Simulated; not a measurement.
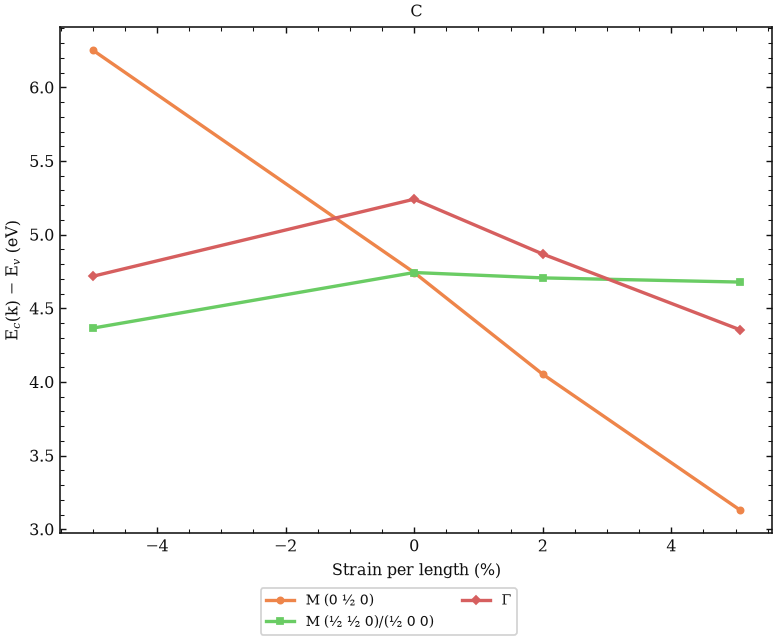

Lowest conduction level at each named k point, counted from the valence-band top at Γ.

System: hexagonal-diamond (lonsdaleite-type) C, space group P6_3/mmc (No. 194), 4 atoms in the cell, relaxed with r2SCAN; unstrained, a = 2.503 Å, c = 4.169 Å (hexagonal axes). The cell is strained along x with the other two lengths held, and the atoms are relaxed again with r2SCAN. Points keep the names of the unstrained cell; those that the strain makes unlike carry their reduced coordinates. r2SCAN, built-in PAW set, no spin polarisation, no spin-orbit coupling, 12×12×6 k mesh, 500 eV cutoff.

**How does the strain split the M points of the conduction band?**

Unstrained, the M points are equivalent. At +5.07 % the lowest conduction level is 3.13 eV at M (0 ½ 0) and 4.68 eV at M (½ ½ 0)/(½ 0 0) above the valence top, a splitting of 1.55 eV, or 305 meV for each 1 % of strain on average.

The values:
| strain | M (0 ½ 0) (eV) | M (½ ½ 0)/(½ 0 0) (eV) | Γ (eV) |
| --- | --- | --- | --- |
| −5 % | 6.25 | 4.37 | 4.72 |
| 0 % | 4.74 | 4.74 | 5.24 |
| +2 % | 4.05 | 4.71 | 4.87 |
| +5.07 % | 3.13 | 4.68 | 4.35 |

The smallest gap over all k points computed is 3.04, 3.60, 3.61 and 3.13 eV in turn; it lies up to 1.32 eV under the lowest value plotted. The strain splits the twofold valence top at Γ, and levels count from its highest part. The PAW data sets were made with another functional. LDA, GGA and most meta-GGA functionals understate gaps. The cell was built by a generator and needn't be a form met in nature.

Cost: 4 timed runs behind this (r2SCAN single point; inputs of 4 atoms) took 1.2 to 4.6 s of wall time each, on 2 to 4 threads of Arm Neoverse V1 or Intel Xeon Platinum 8488C (Sapphire Rapids), where recorded. Launch command of the longest: `dft run input.yaml --threads 2 --pin off --max-ram 2211MiB --backend cpu --events-out ev --progress --plain --runs-dir out`. Some hosts were shared, so the times are rough. The program was a development build.
